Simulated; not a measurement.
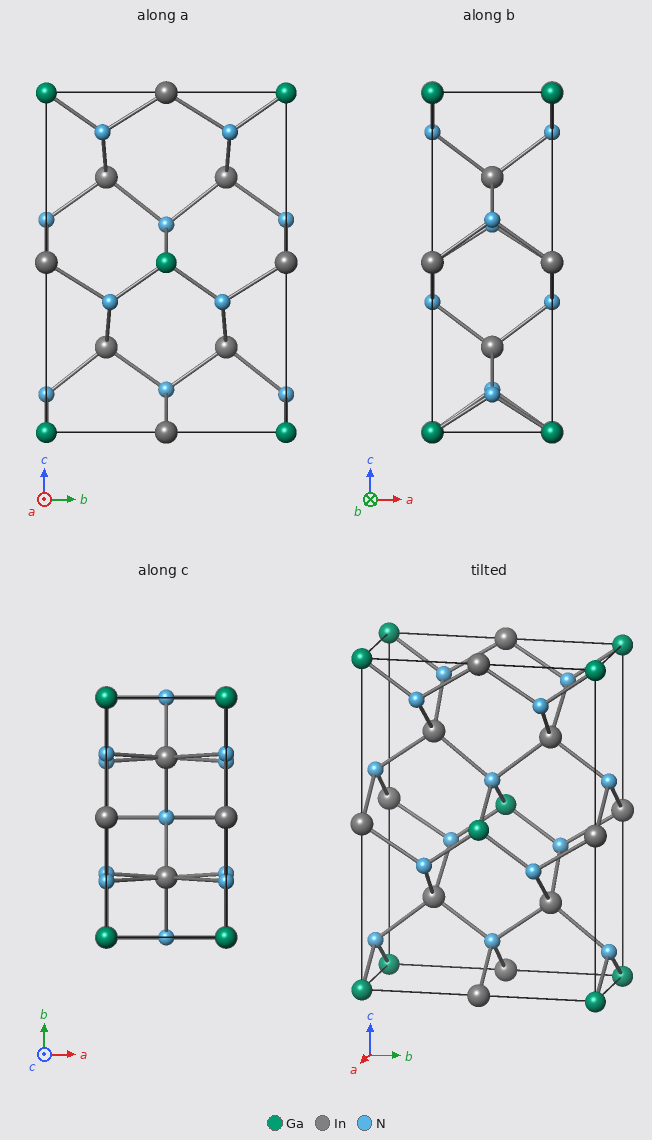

Crystal structure, ball-and-stick style, seen along the a axis, along the b axis, along the c axis and slightly off an axis. Thin lines show the conventional unit cell, with boundary atoms drawn in all their periodic places.

Lattice parameters: a = 3.442 Å, b = 6.898 Å, c = 9.770 Å, α = 90.00°, β = 90.00°, γ = 90.00°. Put a along x and b in the xy plane.

Q: Reconstruct the structure as a POSCAR file, with free fractional coordinates to two decimals.

A:
```
Ga In N
1.0
     3.442    0.000    0.000
     0.000    6.898    0.000
     0.000    0.000    9.770
Ga In N
2 6 8
Direct
  0.00 0.50 0.50
  0.00 0.00 0.00
  0.50 0.25 0.75
  0.50 0.75 0.75
  0.00 0.50 0.00
  0.50 0.75 0.25
  0.50 0.25 0.25
  0.00 0.00 0.50
  0.50 0.50 0.61
  0.00 0.23 0.88
  0.00 0.77 0.88
  0.50 0.50 0.1251
  0.50 0.00 0.11
  0.00 0.73 0.38
  0.00 0.27 0.38
  0.50 0.00 0.6251
```

Starting structure: a structure type filled with these elements by a generator (whether the compound takes this form wasn't checked). The picture shows the end point of a geometry optimisation with DFT, r2SCAN, plane waves, PAW.

Time and hardware: the r2SCAN relaxation behind this (8 atoms in its input) needed 44 s of wall time on 4 threads of Intel Xeon Platinum 8259CL (Skylake/Cascade Lake), with a peak memory of 0.8 GiB. The host was shared, so the time is rough. The program was a development build.
